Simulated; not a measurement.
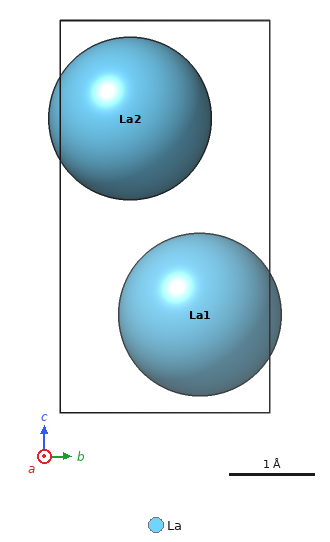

Figure 1. The input geometry (spheres-only view of the cell of the calculation, along the a axis; atoms are numbered from 1 in the order of the input). An atom can appear more than once, as a periodic image.

Run report: La, geometry relaxation

System: La (P6₃/mmc, 2 atoms in the cell).
Method: DFT, LDA, PAW with the program's default frozen-core files, scalar-relativistic, no spin polarisation.

The structure was built on a prototype by a generator; it need not be a known phase. Its volume is 0.50 times that of the source entry. It belongs to a series of runs on one base structure; here: hcp relaxed under pressure, PAW files. Figures and captions count atoms from 1; the log counts them from 0 in places.

Output
```
Engine: dft, x86_64-unknown-linux-gnu
Pseudopotentials: kind: paw
Pseudopotential: La, paw, valence charge 11, recommended cutoff 420 eV (normal), La.paw
Functional definition: SPW92
  exchange = slater_x
  correlation = pw_c
Crystal: 2 atoms, lattice volume = 32.982 Å³
Basis set: ecut = 420 eV, 639 PW (Γ)
Bands: 15, of which v1, the nominal top of the filled ones, is band 11 counted from 1 (10 counted from 0)
Symmetry: 24 space group operations
Space group: P63/mmc (ITA 194), of the structure as read, at distance tolerance 3.2e-5 Å
k-points: 150 of 2304
Non-local potential: La, projectors of the file, l = 0: 3, l = 1: 2, l = 2: 2, l = 3: 3
PAW form: soft (Blöchl's): semilocal exchange-correlation on the pseudo side does not see the compensation charge
PAW frozen core: La, regenerated for the run's functional, and the local potential with it (the file was generated under x = pbe(κ = 0.804, μ = 0.2195149727645171), c = pbe(β = 0.06672455060314922))
PAW one-centre angular grid: La, 590 points (default); XC on 64 Gauss nodes
Initial density: superposition of atomic densities (neutral atoms: chi_scale 0, normalization atom), corrected by the library's trained network
Initial wavefunctions: pseudopotential atomic-orbital guess
Functional: x = slater, c = lda
SCF iter   1: F=—  HF=-12148.425285 eV  |F-HF|=—  |Δ(HF+E_count)|=         —  Δρ=3.48e-2  dr2=3.93e-1  ethr=1.77e-3  ⟨swp⟩=4.9  Hψ=12070  notcnv=0
preconditioner: auto → none  [metal: Δε(μ)=0.011 eV  Ē_g=13.355 eV  σ=0.100 eV  W_gap=0.03  n_scr=8 (ndim 8)  ℏωp=27.4 eV  f_vac=0.000  D(μ)=1.74/eV (n_scr^D=22)  sad-step TF]
SCF iter   2: F=—  HF=-12148.288688 eV  |F-HF|=—  |Δ(HF+E_count)|=   1.37e-1  Δρ=1.67e-2  dr2=9.12e-2  ethr=1.77e-3  ⟨swp⟩=3.6  Hψ=5495  notcnv=0
SCF iter   3: F=—  HF=-12148.251721 eV  |F-HF|=—  |Δ(HF+E_count)|=   3.70e-2  Δρ=2.66e-3  dr2=1.35e-3  ethr=4.14e-4  ⟨swp⟩=3.3  Hψ=4960  notcnv=0
SCF iter   4: F=—  HF=-12148.252439 eV  |F-HF|=—  |Δ(HF+E_count)|=   7.18e-4  Δρ=3.39e-4  dr2=3.65e-5  ethr=6.12e-6  ⟨swp⟩=2.1  Hψ=4466  notcnv=0
SCF iter   5: F=—  HF=-12148.252431 eV  |F-HF|=—  |Δ(HF+E_count)|=   8.48e-6  Δρ=1.00e-4  dr2=2.14e-6  ethr=1.66e-7  ⟨swp⟩=2.1  Hψ=3882  notcnv=0
SCF iter   6: F=-12148.252430 eV  HF=-12148.252430 eV  |F-HF|=3.49e-8  |Δ(HF+E_count)|=   1.08e-6  Δρ=1.54e-5  dr2=6.63e-8  ethr=4.55e-10  ⟨swp⟩=5.5  Hψ=14433  notcnv=0
SCF 1 converged in 6 iterations: F = -12148.252430 eV  dr2 = 6.63e-8
  greatest PAW one-centre occupation: 0.964 electrons in one spin orbital (limit 2), on the La atom at site 1 (counted from 0), in its partial waves of l = 0
relax step   1: F+E_penalty+E_count = -12148.25242990 eV  Δ(F+E_penalty+E_count) = +0.000e0 eV  max|allowed force component| = 3.701e-17 eV/Å  Δτ_max = 0.0000 Å  P = +82.425 GPa  Ω = 32.982 Å³  (6 SCF iters, dr2 threshold 1.00e-7 eV, accepted)
Crystal: 2 atoms, lattice volume = 30.515 Å³
Basis set: ecut = 420 eV, 597 PW (Γ)
Initial density: handed on by an earlier stage of this run
Initial wavefunctions: those handed on with the density
iter 1 solved again at ethr=2.31e-4 eV; its pass at ethr=3.10e-3 eV (dr2=5.08e-2 eV) is discarded
SCF iter   1: F=—  HF=-12146.803840 eV  |F-HF|=—  |Δ(HF+E_count)|=         —  Δρ=1.27e-2  dr2=5.11e-2  ethr=2.31e-4  ⟨swp⟩=1.5  Hψ=23152  notcnv=0
preconditioner: auto → none  [metal: Δε(μ)=0.007 eV  Ē_g=13.384 eV  σ=0.100 eV  W_gap=0.02  n_scr=2 (ndim 8)  ℏωp=28.5 eV  f_vac=0.000  D(μ)=1.27/eV (n_scr^D=10)]
SCF iter   2: F=—  HF=-12146.780772 eV  |F-HF|=—  |Δ(HF+E_count)|=   2.31e-2  Δρ=4.06e-3  dr2=2.83e-3  ethr=2.31e-4  ⟨swp⟩=3.2  Hψ=4538  notcnv=0
SCF iter   3: F=—  HF=-12146.778920 eV  |F-HF|=—  |Δ(HF+E_count)|=   1.85e-3  Δρ=1.12e-3  dr2=1.44e-4  ethr=1.29e-5  ⟨swp⟩=2.7  Hψ=4113  notcnv=0
SCF iter   4: F=—  HF=-12146.778816 eV  |F-HF|=—  |Δ(HF+E_count)|=   1.03e-4  Δρ=1.36e-4  dr2=4.30e-6  ethr=6.56e-7  ⟨swp⟩=2.6  Hψ=3941  notcnv=0
SCF iter   5: F=-12146.778815 eV  HF=-12146.778815 eV  |F-HF|=1.26e-7  |Δ(HF+E_count)|=   1.23e-6  Δρ=3.67e-5  dr2=1.19e-7  ethr=9.09e-10  ⟨swp⟩=8.6  Hψ=15636  notcnv=0
SCF 2 converged in 5 iterations: F = -12146.778815 eV  dr2 = 1.19e-7
  greatest PAW one-centre occupation: 0.963 electrons in one spin orbital (limit 2), on the La atom at site 1 (counted from 0), in its partial waves of l = 0
relax step   2: F+E_penalty+E_count = -12146.77881529 eV  Δ(F+E_penalty+E_count) = +1.474e0 eV  max|allowed force component| = 1.850e-17 eV/Å  Δτ_max = 0.0000 Å  P = +115.678 GPa  Ω = 30.515 Å³  energy of the carried Pulay correction = +2.555e-4 eV  (5 SCF iters, dr2 threshold 2.00e-7 eV, rejected (line search))
Crystal: 2 atoms, lattice volume = 32.232 Å³
Basis set: ecut = 420 eV, 627 PW (Γ)
iter 1 solved again at ethr=9.69e-5 eV; its pass at ethr=3.10e-3 eV (dr2=2.13e-2 eV) is discarded
SCF iter   1: F=—  HF=-12147.931586 eV  |F-HF|=—  |Δ(HF+E_count)|=         —  Δρ=7.97e-3  dr2=2.16e-2  ethr=9.69e-5  ⟨swp⟩=1.3  Hψ=21006  notcnv=0
preconditioner: auto → none  [metal: Δε(μ)=0.004 eV  Ē_g=13.272 eV  σ=0.100 eV  W_gap=0.01  n_scr=2 (ndim 8)  ℏωp=27.7 eV  f_vac=0.000  D(μ)=1.41/eV (n_scr^D=10)]
SCF iter   2: F=—  HF=-12147.921561 eV  |F-HF|=—  |Δ(HF+E_count)|=   1.00e-2  Δρ=2.60e-3  dr2=1.26e-3  ethr=9.69e-5  ⟨swp⟩=3.2  Hψ=4458  notcnv=0
SCF iter   3: F=—  HF=-12147.920617 eV  |F-HF|=—  |Δ(HF+E_count)|=   9.44e-4  Δρ=7.02e-4  dr2=7.67e-5  ethr=5.73e-6  ⟨swp⟩=2.7  Hψ=3994  notcnv=0
SCF iter   4: F=—  HF=-12147.920560 eV  |F-HF|=—  |Δ(HF+E_count)|=   5.71e-5  Δρ=1.25e-4  dr2=3.79e-6  ethr=3.49e-7  ⟨swp⟩=2.8  Hψ=4108  notcnv=0
SCF iter   5: F=—  HF=-12147.920558 eV  |F-HF|=—  |Δ(HF+E_count)|=   2.05e-6  Δρ=2.18e-5  dr2=5.03e-8  ethr=1.72e-8  ⟨swp⟩=2.0  Hψ=3725  notcnv=0
SCF iter   6: F=—  HF=-12147.920558 eV  |F-HF|=—  |Δ(HF+E_count)|=   1.98e-7  Δρ=1.38e-6  dr2=4.84e-10  ethr=2.29e-10  ⟨swp⟩=2.1  Hψ=3950  notcnv=0
SCF iter   7: F=-12147.920558 eV  HF=-12147.920558 eV  |F-HF|=3.64e-12  |Δ(HF+E_count)|=  6.37e-11  Δρ=1.88e-7  dr2=9.68e-12  ethr=1.00e-12  ⟨swp⟩=8.2  Hψ=14932  notcnv=0
the search or the solves at the SCF's close seem to have found levels that the self-consistency loop had missed (the run counts 1). By its estimate they hold under 1e-12 electrons; where the run keeps them, the occupations were computed again with them
SCF 3 converged in 7 iterations: F = -12147.920558 eV  dr2 = 9.68e-12
relax step   3: F+E_penalty+E_count = -12147.92055755 eV  Δ(F+E_penalty+E_count) = +3.319e-1 eV  max|allowed force component| = 4.626e-17 eV/Å  Δτ_max = 0.0000 Å  P = +90.261 GPa  Ω = 32.232 Å³  energy of the carried Pulay correction = +7.559e-5 eV  (7 SCF iters, accepted)
Crystal: 2 atoms, lattice volume = 32.065 Å³
iter 1 solved again at ethr=4.58e-6 eV; its pass at ethr=3.10e-3 eV (dr2=1.01e-3 eV) is discarded
SCF iter   1: F=—  HF=-12147.828585 eV  |F-HF|=—  |Δ(HF+E_count)|=         —  Δρ=1.64e-3  dr2=9.99e-4  ethr=4.58e-6  ⟨swp⟩=1.7  Hψ=20317  notcnv=0
preconditioner: auto → none  [metal: Δε(μ)=0.042 eV  Ē_g=13.295 eV  σ=0.100 eV  W_gap=0.10  n_scr=2 (ndim 8)  ℏωp=27.8 eV  f_vac=0.000  D(μ)=1.38/eV (n_scr^D=10)]
SCF iter   2: F=—  HF=-12147.828171 eV  |F-HF|=—  |Δ(HF+E_count)|=   4.14e-4  Δρ=4.95e-4  dr2=5.42e-5  ethr=4.54e-6  ⟨swp⟩=2.8  Hψ=3979  notcnv=0
SCF iter   3: F=—  HF=-12147.828148 eV  |F-HF|=—  |Δ(HF+E_count)|=   2.22e-5  Δρ=1.41e-4  dr2=2.52e-6  ethr=2.46e-7  ⟨swp⟩=2.6  Hψ=3914  notcnv=0
SCF iter   4: F=-12147.828147 eV  HF=-12147.828147 eV  |F-HF|=4.55e-8  |Δ(HF+E_count)|=   9.86e-7  Δρ=1.62e-5  dr2=6.30e-8  ethr=9.09e-10  ⟨swp⟩=7.8  Hψ=14383  notcnv=0
SCF 4 converged in 4 iterations: F = -12147.828147 eV  dr2 = 6.30e-8
relax step   4: F+E_penalty+E_count = -12147.82814727 eV  Δ(F+E_penalty+E_count) = +9.241e-2 eV  max|allowed force component| = 9.252e-18 eV/Å  Δτ_max = 0.0000 Å  P = +92.397 GPa  Ω = 32.065 Å³  energy of the carried Pulay correction = +9.263e-5 eV  (4 SCF iters, dr2 threshold 2.00e-7 eV, accepted)
Crystal: 2 atoms, lattice volume = 32.095 Å³
iter 1 solved again at ethr=2.43e-7 eV; its pass at ethr=3.10e-3 eV (dr2=5.35e-5 eV) is discarded
SCF iter   1: F=—  HF=-12147.845685 eV  |F-HF|=—  |Δ(HF+E_count)|=         —  Δρ=3.80e-4  dr2=5.46e-5  ethr=2.43e-7  ⟨swp⟩=2.3  Hψ=19276  notcnv=0
preconditioner: auto → none  [metal: Δε(μ)=0.037 eV  Ē_g=13.293 eV  σ=0.100 eV  W_gap=0.09  n_scr=2 (ndim 8)  ℏωp=27.8 eV  f_vac=0.000  D(μ)=1.38/eV (n_scr^D=10)]
SCF iter   2: F=—  HF=-12147.845662 eV  |F-HF|=—  |Δ(HF+E_count)|=   2.23e-5  Δρ=1.12e-4  dr2=2.93e-6  ethr=2.43e-7  ⟨swp⟩=2.8  Hψ=3999  notcnv=0
SCF iter   3: F=-12147.845661 eV  HF=-12147.845661 eV  |F-HF|=5.48e-8  |Δ(HF+E_count)|=   1.17e-6  Δρ=3.23e-5  dr2=1.33e-7  ethr=9.09e-10  ⟨swp⟩=7.3  Hψ=14105  notcnv=0
SCF 5 converged in 3 iterations: F = -12147.845661 eV  dr2 = 1.33e-7
relax step   5: F+E_penalty+E_count = -12147.84566124 eV  Δ(F+E_penalty+E_count) = -1.751e-2 eV  max|allowed force component| = 3.701e-17 eV/Å  Δτ_max = 0.0000 Å  P = +91.995 GPa  Ω = 32.095 Å³  energy of the carried Pulay correction = +8.957e-5 eV  (3 SCF iters, dr2 threshold 2.00e-7 eV, accepted)
Initial wavefunctions: pseudopotential atomic-orbital guess (no wavefunctions were taken with the density)
iter 1 solved again at ethr=1.05e-8 eV; its pass at ethr=3.10e-3 eV (dr2=2.31e-6 eV) is discarded
SCF iter   1: F=—  HF=-12147.845570 eV  |F-HF|=—  |Δ(HF+E_count)|=         —  Δρ=3.78e-5  dr2=1.33e-7  ethr=1.05e-8  ⟨swp⟩=4.2  Hψ=20503  notcnv=0
SCF iter   2: F=—  HF=-12147.845570 eV  |F-HF|=—  |Δ(HF+E_count)|=   9.32e-8  Δρ=1.80e-5  dr2=2.72e-8  ethr=6.06e-10  ⟨swp⟩=1.5  Hψ=2438  notcnv=0
SCF iter   3: F=—  HF=-12147.845570 eV  |F-HF|=—  |Δ(HF+E_count)|=   4.92e-9  Δρ=1.41e-6  dr2=2.72e-10  ethr=1.23e-10  ⟨swp⟩=2.2  Hψ=3762  notcnv=0
SCF iter   4: F=-12147.845570 eV  HF=-12147.845570 eV  |F-HF|=5.46e-12  |Δ(HF+E_count)|=  9.09e-12  Δρ=4.63e-7  dr2=1.63e-11  ethr=1.00e-12  ⟨swp⟩=7.8  Hψ=13069  notcnv=0
SCF 6 converged in 4 iterations: F = -12147.845570 eV  dr2 = 1.63e-11
relax step   6: F+E_penalty+E_count = -12147.84556975 eV  Δ(F+E_penalty+E_count) = +9.149e-5 eV  max|allowed force component| = 4.626e-17 eV/Å  Δτ_max = 0.0000 Å  P = +91.999 GPa  Ω = 32.095 Å³  stress off target by 3.39e-2 GPa  SCF on the basis re-selected at this cell (its energy is not comparable with the rows above)  (4 SCF iters)
```

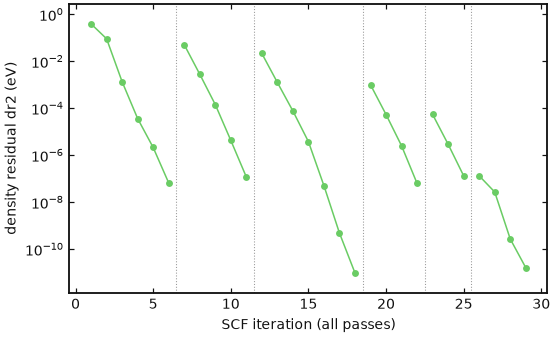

Figure 2. Convergence of the self-consistent field: density residual dr2 against the SCF iteration. The dotted lines part the SCF passes of the relaxation: geometry steps, rejected trials and re-solves on a re-selected basis. The 6 passes take 3 to 7 iterations each, 29 in all.

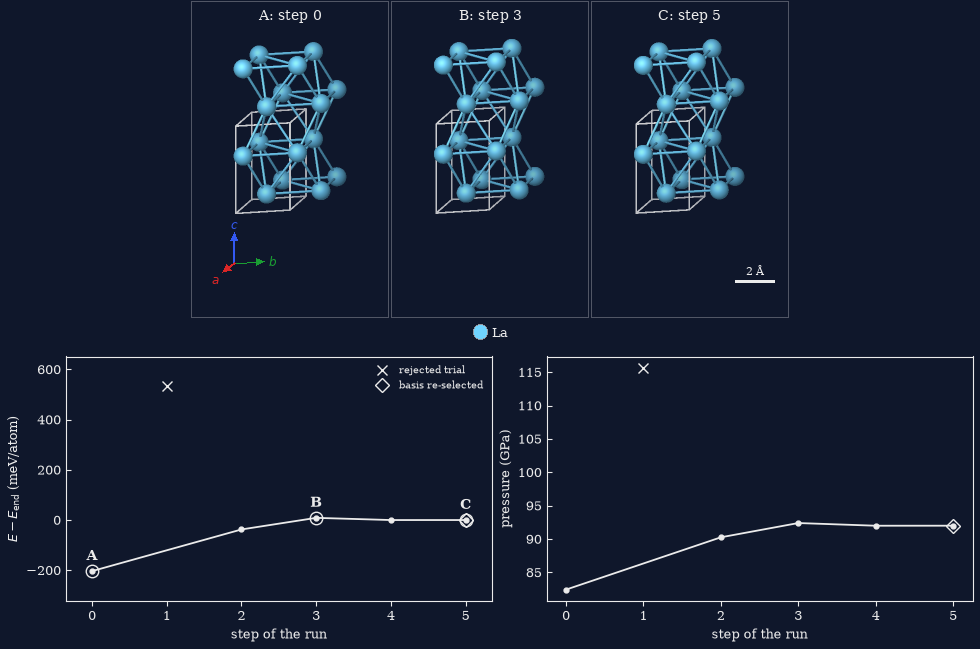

Figure 3. Frames of the relaxation (ball-and-stick view of the cell of the calculation, repeated 2 × 2 × 2, seen slightly off an axis) above the curves, on which the letters mark them (the first geometry is step 0 here and step 1 in the log).

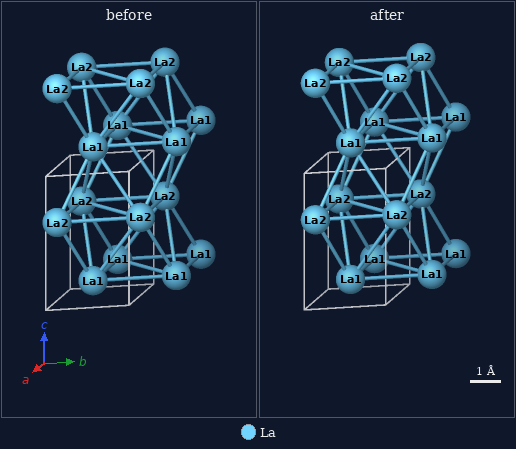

Figure 4. Before (left) and after (right) the relaxation, at one scale (ball-and-stick view of the cell of the calculation, repeated 2 × 2 × 2, seen slightly off an axis). After 4 geometry steps the energy has risen by 203 meV per atom. All forces vanish by symmetry, so only the cell relaxes. Pressure: 82.43 GPa at the start and 92.00 GPa at the end. The line search rejected the trial step at point 1 (counted from 0) and went back. The atoms keep their places relative to the cell (all moves are under 0.005 Å). The drawn cell changes as follows: a = b 2.865 → 2.799 Å (−2.3 %), c 4.641 → 4.731 Å (+2.0 %); the volume changes by −2.7 %. Distances before and after: La1–La1 2.865 → 2.799 Å, La1–La2 2.850 → 2.865 Å. The space group stays P6_3/mmc (No. 194). A last SCF at the same geometry on a re-selected plane-wave basis shifts the energy by +0.0 meV per atom. (Atoms are counted from 1 in the order of the input.)

```
basis re-selected at this cell: Δ(F+E_penalty+E_count) = +9.149e-5 eV, ΔP = +0.005 GPa vs the last step (what re-selecting the basis moved, of the pressure what is left beyond the Pulay correction that the steps carried, after the strain that the cell walked since its last selection, with what the two solves' SCF thresholds leave and, on support functions, any second-order correction that the steps lacked; it is no measure of the basis error at this ecutwfc). This SCF's stress stands 3.39e-2 GPa from its target on what of the cell is left free (relax.cell.stress_tol is 4.60e-2 GPa) and its largest allowed force component is 4.63e-17 eV/Å (relax.f_tol is 5.00e-3 eV/Å): within both
SCF converged after 4 iterations
Free energy (F): -12147.845570 eV
Harris-Foulkes:  -12147.845570 eV  (|F-HF|=5.46e-12)
Internal energy: -12147.798549 eV  (E = F + TS)
E sigma→0 (E₀):  -12147.822060 eV
Entropy (-TS):   -0.047020 eV (-23.510 meV/atom)
Fermi energy:    26.708613 eV
--- Per-component energies (eV) ---
  E_band       = 251.790869
  E_kinetic    = 439.770397
  E_local      = -83.398798  (includes V_loc(G=0)·N_el)
  E_nonlocal   = 208.083586
  E_hartree    = 73.621659
  E_xc         = -295.815353
  E_vxc        = -320.111493  (∫ρ·V_xc dr)
  E_paw        = -10495.950489  (= ΣΔE_a)
  E_vpaw       = -139.796179  (= ΣTr[D̂ρ^β])
  E_aug_tail   = -0.000000  (compensation charges beyond the density's cutoff)
  E_ewald      = -1994.754983
  E_core_change = 0.645433  (= ΣΔE_core)
  E_smearing   = -0.047020  (= −TS)
  E_closure    = 0.000000  (closes the sum)
  Σ components = -12147.845570   (vs F -12147.845570, Δ=0.00e0)
--- Forces (eV/Å), atoms counted from 1 ---
  atom   1  La     0.00000000     0.00000000    -0.00000000
  atom   2  La     0.00000000    -0.00000000     0.00000000
  max |Σ_I F_I| component: 2.78e-17 eV/Å
--- Stress (GPa, compression-positive) ---
       92.016117      -0.000000       0.000000
       -0.000000      92.016117       0.000000
        0.000000       0.000000      91.966146
  P = ⅓ Tr σ = 91.9995 GPa (919.995 kbar)
--- Band table (eV; the first three rows and the last of 150) ---
  k-point 0: bands = ["-8.3003", "-5.6741", "5.3150", "13.9917", "13.9917", "14.6495", "15.1899", "15.1899", "24.7187", "26.4764", "27.8974", "27.9502", "28.3113", "28.3113", "28.4141"]
  k-point 1: bands = ["-8.2417", "-5.7883", "5.5627", "14.0250", "14.0250", "14.2344", "15.1507", "15.1507", "24.7719", "26.5654", "27.4805", "28.2950", "28.2950", "28.3406", "28.6261"]
  k-point 2: bands = ["-8.0685", "-6.0966", "6.2675", "13.1547", "14.1218", "14.1218", "15.0388", "15.0388", "24.9302", "26.7331", "27.0207", "28.1426", "28.2686", "28.2686", "28.8929"]
  k-point 149: bands = ["-4.4728", "-4.4217", "6.7997", "6.8284", "8.0054", "8.4175", "12.7456", "12.9025", "24.4140", "24.4187", "24.9928", "26.1884", "29.0249", "29.0892", "29.2799"]
--- Relaxed structure (5 steps of the walk, 4 accepted, 1 SCFs on fresh bases) ---
  F+E_penalty+E_count = -12147.84556975 eV   max|allowed force component| = 4.626e-17 eV/Å   (the final SCF, on the basis selected at the relaxed cell)
  cell:  # Å, volume = 32.0946 Å³
    - [2.798692073104245, 0.0, 0.0]
    - [-1.3993460365521224, 2.4237384326784115, 0.0]
    - [0.0, 0.0, 4.731415148875186]
  atoms:
    - { symbol: La, position: [0.3333333333333333, 0.6666666666666666, 0.25000000000000006] }
    - { symbol: La, position: [0.6666666666666666, 0.3333333333333333, 0.75] }
```

Trajectory as extended XYZ (Å, eV, eV/Å), 6 frames, from step=1 to step=6
```
2
Lattice="2.8647 0.0000 0.0000 -1.4323 2.4809 0.0000 0.0000 0.0000 4.6408" Properties=species:S:1:pos:R:3:forces:R:3 step=1 energy=-12148.25243 pressure_GPa=82.43
La    0.0000    1.6539    1.1602    0.0000   0.0000   0.0000
La    1.4323    0.8270    3.4806    0.0000   0.0000   0.0000
2
Lattice="2.7237 0.0000 0.0000 -1.3619 2.3588 0.0000 0.0000 0.0000 4.7496" Properties=species:S:1:pos:R:3:forces:R:3 step=2 energy=-12146.77881 pressure_GPa=115.68 accepted=F
La    0.0000    1.5725    1.1874    0.0000   0.0000   0.0000
La    1.3619    0.7863    3.5622    0.0000   0.0000   0.0000
2
Lattice="2.8103 0.0000 0.0000 -1.4051 2.4338 0.0000 0.0000 0.0000 4.7126" Properties=species:S:1:pos:R:3:forces:R:3 step=3 energy=-12147.92056 pressure_GPa=90.26
La    0.0000    1.6225    1.1781    0.0000   0.0000   0.0000
La    1.4051    0.8113    3.5344    0.0000   0.0000   0.0000
2
Lattice="2.7956 0.0000 0.0000 -1.3978 2.4210 0.0000 0.0000 0.0000 4.7376" Properties=species:S:1:pos:R:3:forces:R:3 step=4 energy=-12147.82815 pressure_GPa=92.40
La    0.0000    1.6140    1.1844    0.0000   0.0000   0.0000
La    1.3978    0.8070    3.5532    0.0000   0.0000   0.0000
2
Lattice="2.7987 0.0000 0.0000 -1.3993 2.4237 0.0000 0.0000 0.0000 4.7314" Properties=species:S:1:pos:R:3:forces:R:3 step=5 energy=-12147.84566 pressure_GPa=91.99
La    0.0000    1.6158    1.1829    0.0000   0.0000   0.0000
La    1.3993    0.8079    3.5486    0.0000   0.0000   0.0000
2
Lattice="2.7987 0.0000 0.0000 -1.3993 2.4237 0.0000 0.0000 0.0000 4.7314" Properties=species:S:1:pos:R:3:forces:R:3 step=6 energy=-12147.84557 pressure_GPa=92.00
La    0.0000    1.6158    1.1829    0.0000   0.0000   0.0000
La    1.3993    0.8079    3.5486    0.0000   0.0000   0.0000
```

This output came from the following input.

The input
```yaml
crystal:
  lattice:
    - [2.8646791546, 0.0, 0.0]
    - [-1.4323395773, 2.4808849215, 0.0]
    - [0.0, 0.0, 4.6407802304]
  atoms:
    - { symbol: La, position: [0.3333333333, 0.6666666667, 0.25] }
    - { symbol: La, position: [0.6666666667, 0.3333333333, 0.75] }
kpoints:
  mp_grid: { grid: [16, 16, 9] }
scf:
  occupations: { method: fermi_dirac, width: 0.1 }
hamiltonian:
  xc: lda
  pseudopotentials: { kind: paw }
output:
  forces: true
  stress: true
  eigenvalues: true
relax:
  f_tol: 0.005
  max_steps: 40
  cell: { p_target: 92.0, stress_tol: 0.046 }
```

Command:
```bash
dft run input.yaml --threads 1 --pin off --max-ram 3584MiB --backend cpu --events-out ev --progress --plain --runs-dir out
```

Results in brief

```csv
quantity,value
outcome,converged
space group (tolerance 0.01 Å),P6₃/mmc (194)
electrons treated,22
free energy,−12147.8456 eV
Fermi energy,26.709 eV
pressure,92.00 GPa
final volume,32.09 Å³
largest force (length of the vector) at the end,under 0.001 eV/Å
final cell,"a = 2.799 Å, b = 2.799 Å, c = 4.731 Å, α = 90.00°, β = 90.00°, γ = 120.00°"
hardware,"1 thread of Intel Xeon (Granite Rapids), 32 GiB of memory available, shared host"
wall time,16 s
peak memory,0.43 GiB
```

Notes

The cell was relaxed to the target pressure of the input; what is minimised is then the enthalpy E + pV.
